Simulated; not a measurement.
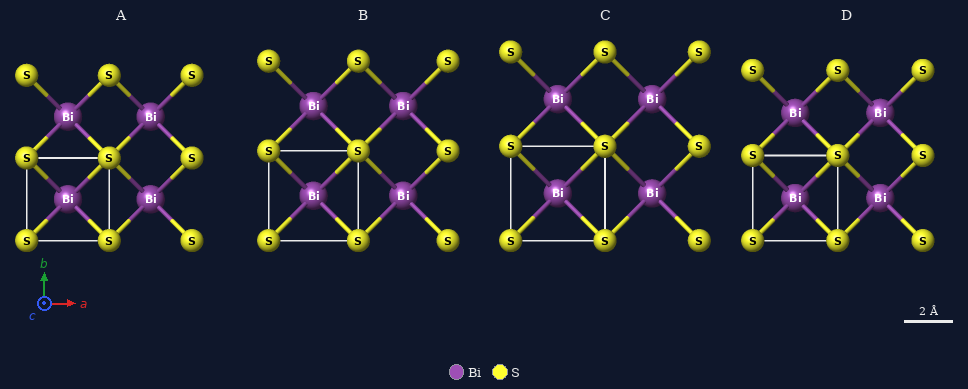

4 geometries from one relaxation of crystalline BiS (a generated structure, set up in Pm-3m), in shuffled order. Style: ball-and-stick. Shown: the cell of the calculation, repeated 2 × 2 × 1 with one cell outlined, along the c axis.

The run lets cell and atoms move.

Computed with Kohn-Sham DFT of a periodic cell, HSEsol, built-in PAW. Settings: plane-wave cutoff 420 eV; k-point mesh 4 × 4 × 4; occupations fermi-dirac; smearing width 0.05 eV; no spin polarisation; cell and atoms relaxed; force threshold 0.01 eV/Å; at most 40 steps.

**Order the frames from highest to lowest energy.**

C, B, D, A. They are steps 0, 1, 2, 6, at +1.344 eV per cell of the calculation, +0.572 eV per cell of the calculation, +79.6 meV per cell of the calculation relative to the last. No atom moves by more than 0.005 Å relative to the cell. The drawn cell changes as follows: a = b = c 4.003 → 3.507 Å (−12.4 %); the volume changes by −32.7 %. Among the contacts that change: Bi–S 3.467 → 3.037 Å. The space group stays Pm-3m (No. 221). Over 5 accepted moves (6 points after the start) the energy falls by 1.344 eV per cell of the calculation. All forces vanish by symmetry, so only the cell relaxes. The pressure goes from −14.54 to −0.01 GPa. The SCF was repeated once at an unchanged geometry on a basis and grid sized afresh for the cell, which shifted the energy by 2.4 meV per cell of the calculation at most. The run took 49 s on 1 × NVIDIA H100 80GB HBM3 with 2 threads of AMD EPYC 7R13 Processor (Zen 3), with other jobs on the host, peak memory 1.8 GiB.

Limits of the set-up: the k-point mesh may be coarse for a cell with partly filled bands.
